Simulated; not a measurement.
System: LiCl.

```yaml
crystal:
  lattice:
    - [6.47882, 0.00000, 0.00000]
    - [0.00000, 6.47882, 0.00000]
    - [0.00000, 0.00000, 3.47941]
  atoms:
    - { symbol: Li, position: [0.66106, 0.66106, 0.50000] }
    - { symbol: Li, position: [0.16106, 0.83894, 0.25000] }
    - { symbol: Li, position: [0.33894, 0.33894, 0.00000] }
    - { symbol: Li, position: [0.83894, 0.16106, 0.75000] }
    - { symbol: Cl, position: [0.82768, 0.82768, 0.00000] }
    - { symbol: Cl, position: [0.32768, 0.67232, 0.75000] }
    - { symbol: Cl, position: [0.17232, 0.17232, 0.50000] }
    - { symbol: Cl, position: [0.67232, 0.32768, 0.25000] }
```

Space group P4₁2₁2; a structure generated by program, which may or may not match a known phase; changed on purpose from its base cell (volume × 0.88, shape and atoms relaxed); computed pressure about 4 GPa in this cell.

All numbers below come from an electronic-structure code, DFT PBE, scalar-relativistic, plane waves, PAW.

> What will maps of the valence pseudo-density and electron localisation function show?

Li–Cl (2.31 Å): ρ at the midpoint is about 0.36 e/Å³; the ELF peaks at about 0.90 in the valence shell of Cl, 0.9 Å from its nucleus, and falls to about 0 next to Li: a largely ionic contact.

> Does the calculation make it a metal, or give it a gap?

It is gapped, with a Kohn–Sham gap of 6.1 eV on the k-point mesh, an upper bound to the gap of this method.

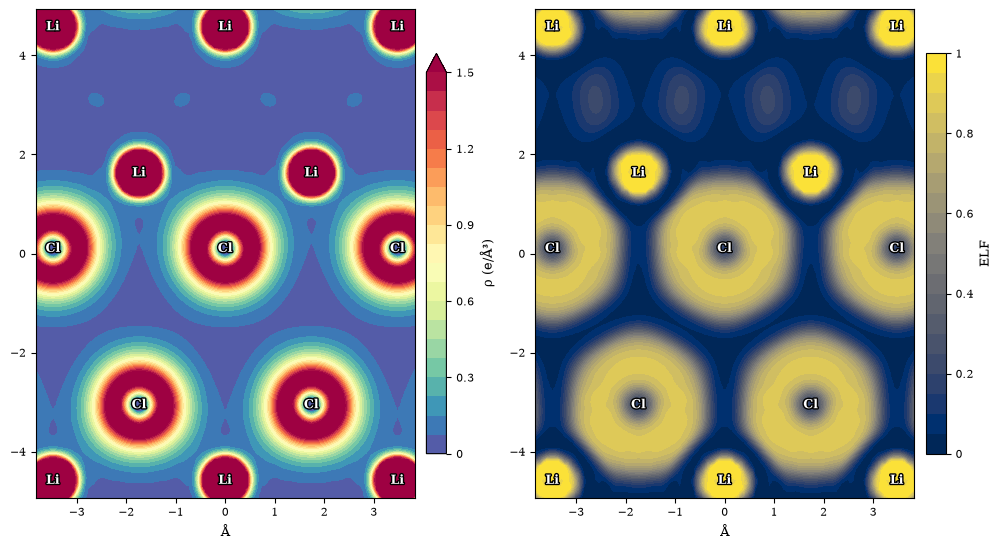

Computed valence pseudo-density and electron localisation function on the (11̄0) plane of the conventional cell, in this order. 

Cost: the PBE fixed-volume relaxation behind this (8 atoms in its input) needed 27 s of wall time on one thread of Arm Neoverse V2, with a peak memory of 0.37 GiB. Command: `dft run input.yaml --threads 1 --pin off --max-ram 2560MiB --backend cpu --events-out ev --progress --plain --runs-dir out`. The host was shared, and the program was a development build.
